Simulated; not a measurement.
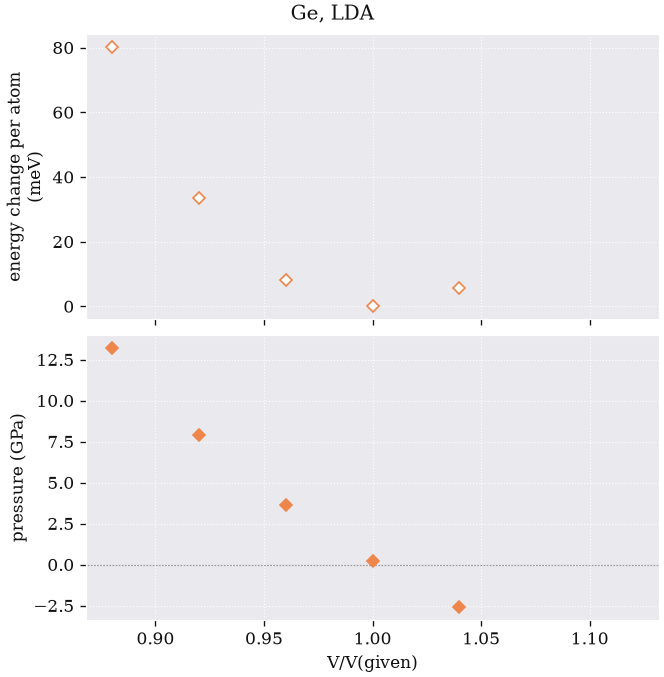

Plotted: energy change per atom and pressure against V/V(given) for Ge, space group P6_3/mmc (No. 194).

Cell as given: a = 2.989 Å, b = 2.989 Å, c = 4.640 Å, α = 90.00°, β = 90.00°, γ = 120.00°; 2 atoms.

How it was computed, with an electronic-structure code: plane-wave DFT, scalar-relativistic PAW made under PBE with cores redone for the functional, no dispersion; the given relaxed cell is scaled uniformly, energy at zero smearing counts from the unscaled cell, pressure at the given Fermi-Dirac smearing is positive in compression. Level: LDA, no spin polarisation.

- wave cutoff: 420 eV
- smearing width: 0.1 eV
- k mesh: 14×14×8

V(given) is 17.95 Å³/atom.

The points at V/V(given) 1.08 and 1.12 are left out of the plot. What values does the calculation give there?

```
V/V(given)  energy change per atom (meV)  pressure (GPa)
      1.08                         22.83           -4.83
      1.12                         48.90           -6.63
```

Run times: 7 timed runs behind this (inputs of 2 atoms) took 0.76 to 1.3 s of wall time each (median 0.85 s), on 2 threads of AMD EPYC 9R45 (Zen 5). The hosts were shared, and the program was a development build.
